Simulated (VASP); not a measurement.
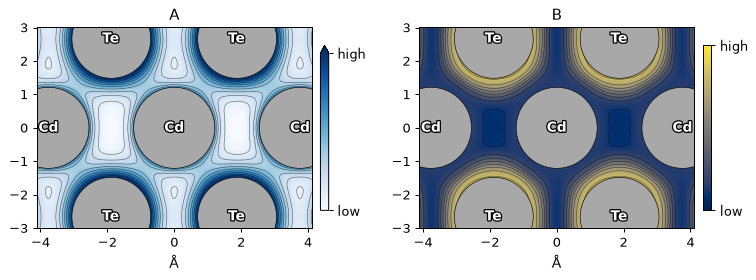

CdTe: 2 fields on the (011̄) plane of the conventional cell, with unlabelled colour scales. Grey discs cover the atomic cores.

Space group Pm-3m; a generated structure, not necessarily the stable one.

The calculation used Kohn-Sham DFT of a periodic cell, r2SCAN, VASP PAW PBE potentials, recommended in VASP.

```
Cd Te
1.0
     3.76108    0.00000    0.00000
     0.00000    3.76108    0.00000
     0.00000    0.00000    3.76108
Cd Te
1 1
Direct
  0.00000 0.00000 0.00000
  0.50000 0.50000 0.50000
```

Q: Match the panels to the quantities (electron localisation function and valence pseudo-density).

A: Panel A: valence pseudo-density. Panel B: electron localisation function. From the grid: Cd–Te (3.26 Å): the density is about 0.16 e/Å³ at the midpoint; the ELF is about 0.35 at the midpoint and 0.15 at its lowest between the atoms.

Timing: the r2SCAN single point behind this (2 atoms in its input) took 28 s on one MPI rank of Intel Xeon 6975P-C (Granite Rapids). The command was `mpirun -np 1 vasp_std > vasp.out`. The host was shared with other jobs, which can slow a run.
